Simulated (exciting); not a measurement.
System: ScCu.

```
Sc Cu
1.0
     4.97707    0.00000    0.00000
     0.00000    4.97707    0.00000
     0.00000    0.00000    4.97707
Sc Cu
4 4
Cartesian
  0.0000 0.0000 0.0000
  2.4885 2.4885 0.0000
  2.4885 0.0000 2.4885
  0.0000 2.4885 2.4885
  2.4885 0.0000 0.0000
  0.0000 2.4885 0.0000
  0.0000 0.0000 2.4885
  2.4885 2.4885 2.4885
```

Space group Fm-3m; a cell that goes back to a database of computed crystals (as listed there, or changed since), not necessarily the ambient phase; a generated structure, not necessarily the stable one.

Method: exciting sodium, Kohn-Sham DFT of a periodic cell, PBEsol with TS, all-electron LAPW+lo, shipped species files.

Predict the electron density and electron localisation function between the atoms.

Sc–Cu (2.49 Å): the density is about 0.29 e/Å³ at the midpoint; the ELF is about 0.20 at the midpoint: no shared electron pair shows on this line.

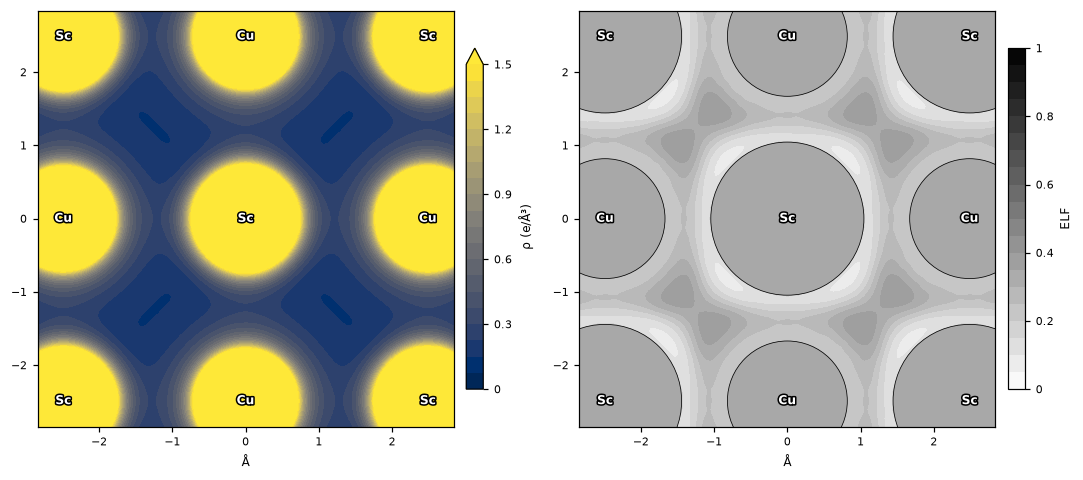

Computed electron density and electron localisation function on the (001) plane of the conventional cell, in this order. Grey discs cover the atomic cores in the ELF map. 

Run time: the exciting run behind this (2 atoms in its input) took 2.6 min on one thread of Arm Neoverse V2. The command was `OMP_NUM_THREADS=1 exciting_smp`. The host was shared with other jobs, which can slow a run.
